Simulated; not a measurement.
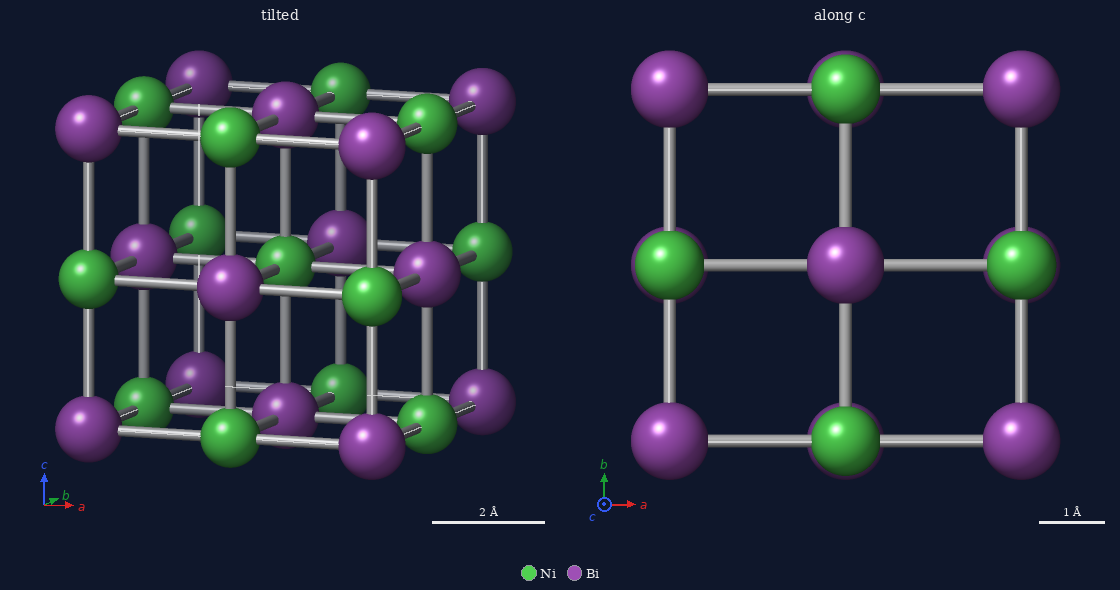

Ball-and-stick model, viewed slightly off an axis and along the c axis. Atoms at the boundary of the conventional unit cell (the box) are drawn once for each face, edge or corner they touch.

NiBi, rock salt (NaCl type), space group Fm-3m (No. 225), a = 5.464 Å, b = 5.464 Å, c = 5.464 Å, α = 90.00°, β = 90.00°, γ = 90.00°. The structure was taken from a structure type filled with these elements by a generator (whether the compound takes this form wasn't checked). Earlier steps of the study, as a rule a relaxation of our own, may have changed the cell and positions, so they can lie some per cent off the listed ones. It was run through an electronic-structure code as a DFT input.

This one geometry was computed with an electronic-structure code (DFT, plane waves, PAW) at five levels of theory: PBE, r2SCAN, PBEsol, LDA and PBE with spin-orbit coupling.

**Which level gives the highest pressure at this volume, and what does that say about its equilibrium volume?**

Highest: PBE (0.0 GPa) and PBE with spin-orbit coupling (0.2 GPa), which points to the largest equilibrium volume. Lowest, with the smallest volume: LDA (-7.6 GPa). Levels within 0.5 GPa of each other can't be told apart.

**How does the band gap change with the level of theory?**

All levels give a metal.

**Collect the results in a table.**

| level | cutoff (eV) | k-mesh of the run's cell | gap (eV) | pressure (GPa) | absolute moment (μB/atom) |
| --- | --- | --- | --- | --- | --- |
| PBE | 420 | 12×12×12 | metal | 0.0 | 0.00 |
| r2SCAN | 500 | 12×12×12 | metal | -2.7 | 0.00 |
| PBEsol | 420 | 12×12×12 | metal | -4.7 | 0.00 |
| LDA | 420 | 12×12×12 | metal | -7.6 | 0.00 |
| PBE with spin-orbit coupling | 420 | 12×12×12 | metal | 0.2 | 0.00 |

Gaps are taken on the k-mesh, the band path or extra points of each run.

Wall times with 2 atoms in the input: LDA single point, 3.4 s; PBEsol single point, 3.8 s; PBE single point, 4.4 s; r2SCAN single point, 38 s; PBE single point with spin-orbit coupling, 76 s. They ran on 2 threads of Arm Neoverse V2. Launch command: `dft run input.yaml --threads 2 --pin off --max-ram 2662MiB --backend cpu --events-out ev --progress --plain --runs-dir out`. This isn't a like-for-like benchmark. The hosts were shared, and the program was a development build.
